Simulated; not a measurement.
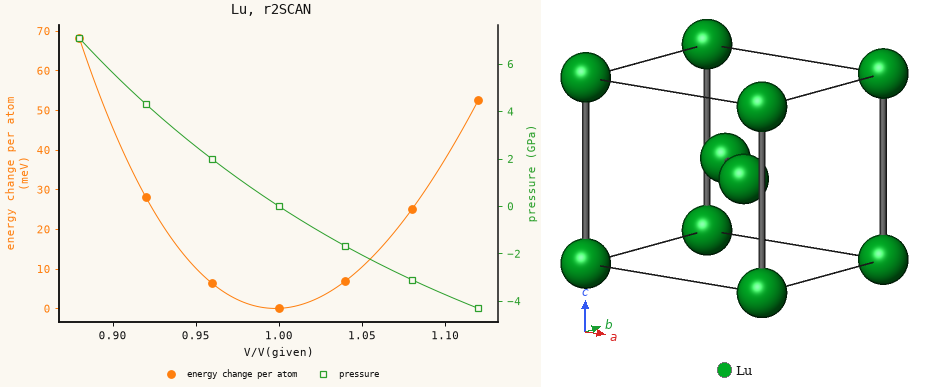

Plotted: energy change per atom and pressure against V/V(given) for Lu, space group P6/mmm (No. 191). The conventional cell is drawn beside the plot.

Cell as given: a = 5.427 Å, b = 5.427 Å, c = 3.399 Å, α = 90.00°, β = 90.00°, γ = 120.00°; 3 atoms.

Method: plane-wave DFT, scalar-relativistic PAW made under PBE with cores redone for the functional, no dispersion; the given relaxed cell is scaled uniformly, energy at zero smearing counts from the unscaled cell, pressure at the given Fermi-Dirac smearing is positive in compression. Level: r2SCAN, no spin polarisation.

- wave cutoff: 500 eV
- smearing width: 0.1 eV
- k mesh: 8×8×11

V(given) is 28.90 Å³/atom.

### How stiff is the solid, and where is its volume at rest?

A third-order Birch–Murnaghan fit gives V0 = 28.84 Å³/atom, B0 = 45.8 GPa and B′ = 3.1.

### Read off the course of the pressure.

It falls from 7.08 GPa at V/V(given) 0.88 to −4.32 GPa at 1.12, and changes sign near 1.00.

Run times: 7 timed runs behind this (r2SCAN equation of state; inputs of 3 atoms) needed 47 to 70 s of wall time each (median 57 s), on one thread of Intel Xeon Platinum 8259CL (Skylake/Cascade Lake). The hosts were shared, so the times are rough. The program was a development build.
